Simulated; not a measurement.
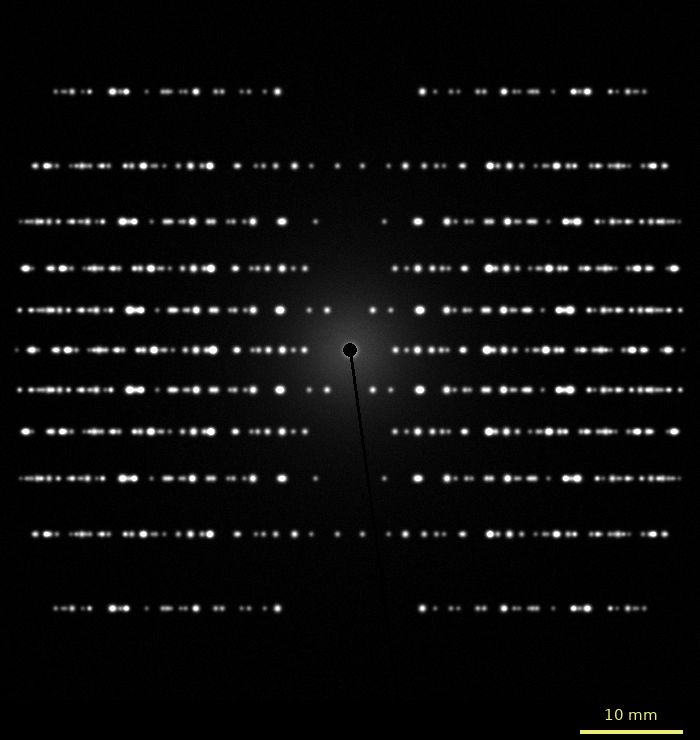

Simulated X-ray rotation photograph: Mo Kα radiation (λ = 0.7107 Å), cylindrical film of radius 30.0 mm unrolled, rotation axis vertical and normal to the beam, kinematic intensities without Lorentz or polarisation factors, the film spanning ±63° about the beam; spots down to d = 0.67 Å.

> Measure the layer lines and find the identity period along the axis.

The first layer line lies 3.9 mm from the equator, so tan ν = 0.131, sin ν = 0.129 and the period is λ/sin ν = 5.49 Å. Further lines follow at 8.0, 12.6, 18.2, 25.5 mm.

The crystal is BiTe, space group P6_3/mmc (No. 194), a = 5.49 Å, c = 6.41 Å (hexagonal axes). Structure: the end point of a relaxation at fixed volume with the program, DFT PBEsol, scalar-relativistic, plane waves, PAW; the starting structure was generated, so it need not be a known form of this composition.

> About which axis was it rotated?

About [100] (or an equivalent direction), whose length in the conventional cell is 5.489 Å.

The PBEsol fixed-volume relaxation behind this (4 atoms in its input) took 14 s (wall time) on 4 threads of AMD EPYC (Zen 3), with a peak memory of 0.63 GiB. The host was shared with other jobs. The program was a development build.
